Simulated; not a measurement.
Gd2TeO2: band-structure calculation (part 1 of 2)

The run: band-structure calculation of Gd2TeO2 (I4/mmm, 5 atoms in the cell). Method and program: DFT PBE, spin-orbit coupling, plane waves, PAW.

Figures and captions count atoms from 1; the log counts them from 0 in places.

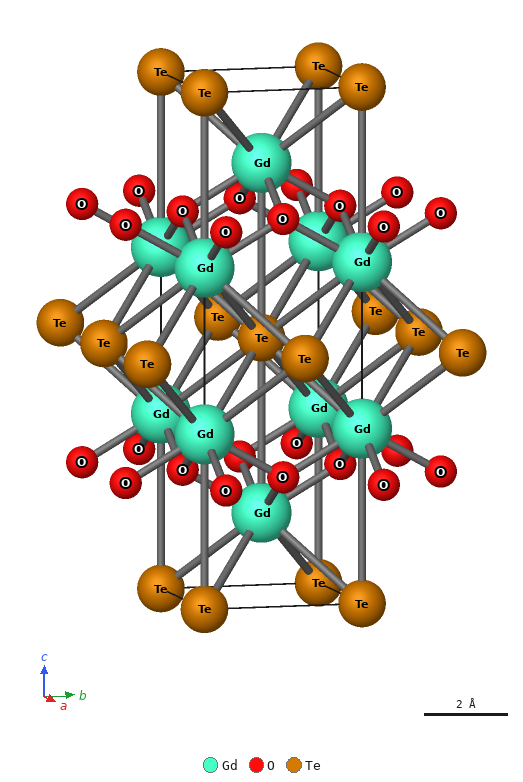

Fig. 1: The structure (ball-and-stick view of the cell 2 times as large as that of the calculation, set on its symmetry axes, seen slightly off an axis; bonded neighbours outside the cell are drawn too).

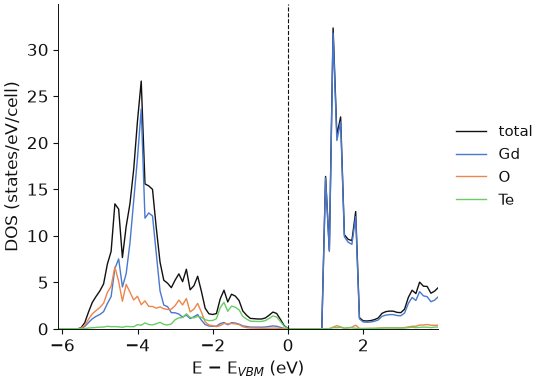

Fig. 2: Density of states (projected on Löwdin-orthogonalised atomic shells), with energies from the valence-band top. There is a gap of 0.99 eV on the k-point mesh.

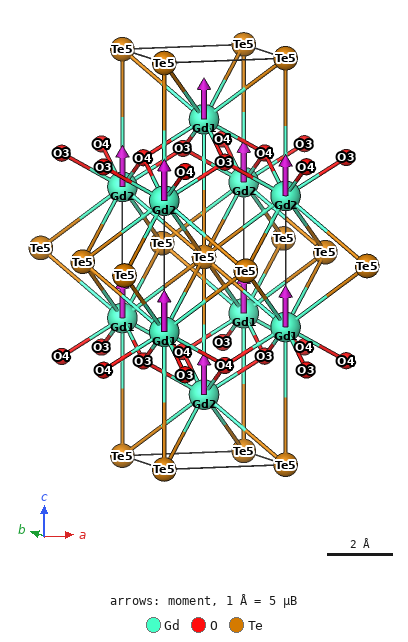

Fig. 3: Magnetic moments of the sites as pink arrows (ball-and-stick view of the cell 2 times as large as that of the calculation, set on its symmetry axes, seen slightly off an axis; bonded neighbours outside the cell are drawn too; atoms are numbered from 1 in the order of the input); small moments hardly show. Site moments: Gd1, Gd2 (6.59 μB); O3, O4 (0.24 μB). They are counted near the atoms and needn't add up to the moment of the cell.

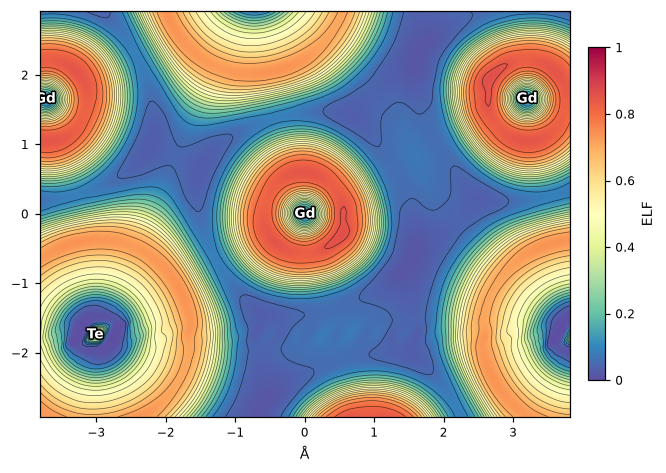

Fig. 4: ELF on the (11̄0) plane of the calculation cell. Atoms in the plane: Gd and Te. Gd–Te (3.48 Å): the ELF peaks at about 0.75 in the valence shell of Te, 1.3 Å from its nucleus, and drops to about 0.10 between the two atoms (a largely ionic contact). The strong features right at Gd lie inside the PAW spheres (semicore, d or f shells) and say nothing about bonding. The fields are those of the smooth PAW valence density.

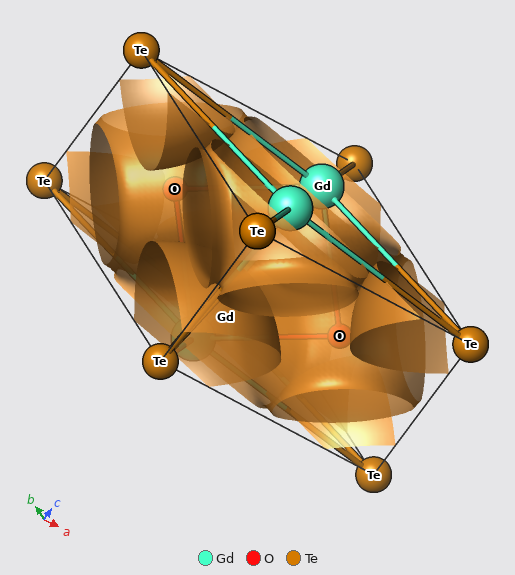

Fig. 5: Isosurface of the valence electron density at 0.15 e/Å³ (orange), seen slightly off an axis. Sticks mark near contacts. The outline is the calculation cell. At this value the density is joined into sheets; it holds about 95 % of the electrons treated as valence (semicore included). It is pinched off along the Gd–Te (3.48 Å) contacts. On the grid the lowest density along these lines, outside the cores, is 0.48 e/Å³ (Gd–O, 2.28 Å) and 0.11 e/Å³ (Gd–Te, 3.48 Å).

These pictures come from the run below.

The input:
```yaml
crystal:
  lattice:
    - [-1.9884677891, 1.9884677891, 6.3390022588]
    - [1.9884677891, -1.9884677891, 6.3390022588]
    - [1.9884677891, 1.9884677891, -6.3390022588]
  atoms:
    - { symbol: Gd, position: [0.3387457566, 0.3387457566, 0.0], spin: 7.25, spin_axis: [0.0, 0.0, 1.0] }
    - { symbol: Gd, position: [0.6612542434, 0.6612542434, 0.0], spin: 7.25, spin_axis: [0.0, 0.0, 1.0] }
    - { symbol: O, position: [0.75, 0.25, 0.5] }
    - { symbol: O, position: [0.25, 0.75, 0.5] }
    - { symbol: Te, position: [0.0, 0.0, 0.0] }
basis:
  ecutwfc: 420
  ecutrho_ratio: 4
kpoints:
  mp_grid: { grid: [8, 8, 8] }
  band_path:
    path:
      - [[0.0, 0.0, 0.0], [0.0, 0.0, 0.5], [0.25, 0.25, 0.25], [0.0, 0.5, 0.0], [0.0, 0.0, 0.0], [0.5, 0.5, -0.5], [0.27460001, 0.72539999, -0.27460001]]
      - [[-0.27460001, 0.27460001, 0.27460001], [0.0, 0.0, 0.0]]
      - [[0.0, 0.0, 0.5], [-0.04920002, 0.04920002, 0.5]]
      - [[0.5, 0.5, -0.04920002], [0.5, 0.5, -0.5]]
    npoints: 10
hamiltonian:
  xc: pbe
scf:
  occupations: { method: gaussian, width: 0.05 }
  lower_state_search: "off"
  n_extra_bands: 52
output:
  forces: true
  stress: true
  eigenvalues: true
  populations: true
  hubbard: { sites: [{ species: Gd, l: f }] }
  dos: { projected: true, de: 0.02, nscf_kmesh: { grid: [12, 12, 12] } }
  bader: false
  write_density: true
  write_potential: true
  elf: true
  volumetric_format: npy
magnetization:
  noncollinear: true
  spin_orbit: true
checkpoint:
  read: start.run
  write: ck
  compress: false
  write_wavefunctions: false
  write_every: 100000
```

Run as:
```bash
dft run input.yaml --threads 4 --pin off --max-ram 8192MiB --backend cpu --events-out ev --progress --plain --runs-dir out
```

Output:
```
Warning: output.stress: scf.convergence.dr2_threshold = 1e-7 eV (the SCF's general default) is looser than the 5e-10 eV advised for a printed stress (1e-10 eV for each atom of the cell: 5). What an SCF threshold leaves in a stress goes as its square root, and in the free energy as the threshold itself, and one threshold admits the most on a small cell: of the crystals measured, under no hybrid functional and no lock of the moments, on runs that ended without the residual-converged pass, on stresses that held no estimate of that error, the worst erred by over 100 MPa in a component at 1e-7 eV an atom and by under 5 at 1e-10. Set scf.convergence.dr2_threshold to 5e-10 eV or tighter. The threshold is an SCF's pass mark: one that does not reach it within its budget of iterations ends unconverged, or closes short of it on a stop that the run arms, and scf.convergence.dr2_threshold's page says what that costs each kind of run
Warning: checkpoint.read: basis.fft_grid_basis: the saved state records [[1, 0, 1], [0, 1, 1], [0, 0, 1]]; without it this run's FFT boxes would lie on [[1, -1, 0], [0, 1, 0], [1, 0, 1]]; this run lays them on the saved basis, on which the saved density and orbitals are stored
Gd: projections on atomic orbitals take those of the free atom [Kr 4d10] 4f7 5s2 5p6 5d1 6s2, of charge +0.00 (hamiltonian.pseudopotentials.projection_atoms); the dataset's partial waves leave at most 3.2e-4 of an orbital's norm unspanned inside its sphere
scf.n_extra_bands = 52 over 64 filled bands (N_el = 64.0): the run solves 116 bands
Engine: dft, x86_64-unknown-linux-gnu
Pseudopotentials: kind: paw_fr
Pseudopotential: Gd, paw_fr, valence charge 18, recommended cutoff 420 eV (normal), Gd.paw#standard-fr
Pseudopotential: O, paw_fr, valence charge 6, recommended cutoff 420 eV (normal), O.paw#standard-fr
Pseudopotential: Te, paw_fr, valence charge 16, recommended cutoff 420 eV (normal), Te.paw#standard-fr
Functional definition: PBE
  parameter kappa = 0.804
  parameter beta = 0.06672455060314922
  exchange = pbe_x(kappa = kappa, mu = beta*pi^2/3)
  correlation = pbe_c(beta = beta)
Crystal: 5 atoms, lattice volume = 100.258 Å³
Basis set: ecut = 420 eV, 1961 PW (Γ), FFT grids on a1+a3, a2+a3, a3, exchange–correlation on 54×54×96 points (8 copies of the dense FFT grid, shifted against one another)
Bands: 116, of which v1, the nominal top of the filled ones, is band 64 counted from 1 (63 counted from 0)
Symmetry: 8 space group operations + 8 with time reversal
Magnetic group: BNS 139.537 (UNI 1197), of the structure as read, at distance tolerance 4.6e-5 Å
k-points: 59 of 512 (time reversal used)
Projection manifold: j_resolved (fully-relativistic pseudo-atomic orbitals)
Non-local potential: Gd, projectors of the file, l = 0: 3, l = 1: 4, l = 2: 4, l = 3: 6
Non-local potential: O, projectors of the file, l = 0: 2, l = 1: 4, l = 2: 2
Non-local potential: Te, projectors of the file, l = 0: 2, l = 1: 4, l = 2: 4, l = 3: 4
PAW form: soft (Blöchl's): semilocal exchange-correlation on the pseudo side does not see the compensation charge
PAW one-centre angular grid: Gd, 590 points (default); XC on 64 Gauss nodes
PAW one-centre angular grid: O, 110 points (default); XC on 64 Gauss nodes
PAW one-centre angular grid: Te, 590 points (default); XC on 64 Gauss nodes
Initial density: read from a saved state, or passed on in memory by an earlier SCF of this step, an earlier step, the calling program or the single point that the run made first
Starting moments: Σ|m| = 14.5 μB on 2 of 5 sites; this step starts from the density that it was given
Initial wavefunctions: pseudopotential atomic-orbital guess
Functional: x = pbe(κ = 0.804, μ = 0.2195149727645171), c = pbe(β = 0.06672455060314922)
iter 1 solved again at ethr=2.55e-8 eV; its pass at ethr=3.10e-3 eV (dr2=1.63e-5 eV) is discarded
SCF iter   1: F=—  HF=-26811.895188 eV  |F-HF|=—  |Δ(HF+E_count)|=         —  Δρ=1.01e-6  dr2=2.04e-10  dr2_m=2.65e-11  ethr=2.55e-8  |M|=1.39e1 ∫|m|=1.39e1 μB  |m|>n=0.0e0 m-floor=0.0e0 τ_xc=7.0e-4 mc-row=0.0e0  β_m=0.30  ⟨swp⟩=5.8  Hψ=60115  notcnv=0  defer=3
eigensolver tolerance schedule: the retry pair's looser diagonalisation over-reported the residual by 79994.12 of it (diagonalisation noise at 1.93 of the residual, at the tolerance the schedule requests for it); recorded, not acted on — ethr = c·dr2/N_el stays at c = 1.0e-1
preconditioner: auto → Resta (q_TF=auto, 2.532 Å⁻¹)  ε∞=4.1  [insulator: Δε(μ)=0.989 eV  Ē_g=14.967 eV  σ=0.050 eV  W_gap=1.00  n_scr=32 (ndim 8)  ℏωp=26.2 eV  f_vac=0.000  D(μ)=0.00/eV (n_scr^D=0)  ε∞_Penn≈4.1]
spin=Noncollinear: Resta preconditioning applied to the charge; magnetization (m_x, m_y, m_z) channels mix plain (no charge-response kernel on spin).
SCF iter   2: F=-26811.895188 eV  HF=-26811.895188 eV  |F-HF|=3.75e-10  |Δ(HF+E_count)|=   1.58e-8  Δρ=7.17e-7  dr2=1.04e-10  dr2_m=1.74e-11  ethr=1.00e-12  |M|=1.39e1 ∫|m|=1.39e1 μB  |m|>n=0.0e0 m-floor=0.0e0 τ_xc=7.0e-4 mc-row=0.0e0  ⟨swp⟩=12.6  Hψ=42199  notcnv=0
SCF 1 converged in 2 iterations: F = -26811.895188 eV  dr2 = 1.04e-10
  greatest PAW one-centre occupation: 0.997 electrons in one spin orbital (limit 2), on the Te atom at site 4 (counted from 0), in its partial waves of l = 2
NSCF: frozen V_eff on 94 k-points
NSCF: frozen V_eff on 163 k-points
SCF converged after 2 iterations
Magnetization: |M| = 13.8977 μB,  M = (-0.0000, -0.0000, +13.8977) μB
Absolute magnetization: 13.9045 μB (∫|m|, with the PAW one-centre terms)
  site 0: m = (-0.0000, -0.0000, +6.7281) μB, |m| = 6.7281 μB  (R = 0.94 Å)
  site 1: m = (-0.0000, -0.0000, +6.7281) μB, |m| = 6.7281 μB  (R = 0.94 Å)
  site 2: m = (-0.0000, +0.0000, +0.0111) μB, |m| = 0.0111 μB  (R = 0.94 Å)
  site 3: m = (+0.0000, -0.0000, +0.0111) μB, |m| = 0.0111 μB  (R = 0.94 Å)
  site 4: m = (-0.0000, -0.0000, +0.0035) μB, |m| = 0.0035 μB  (R = 1.43 Å)
Free energy (F): -26811.895188 eV
Harris-Foulkes:  -26811.895188 eV  (|F-HF|=3.75e-10)
Internal energy: -26811.895188 eV  (E = F + TS)
E sigma→0 (E₀):  -26811.895188 eV
Fermi energy:    12.496374 eV
```

Time and hardware: the run behind this (5 atoms in its input, 2 SCF iterations) took 87 s of wall time on 4 threads of AMD EPYC 9R45 (Zen 5), with a peak memory of 2.6 GiB. The host was shared with other jobs. The program was a development build.
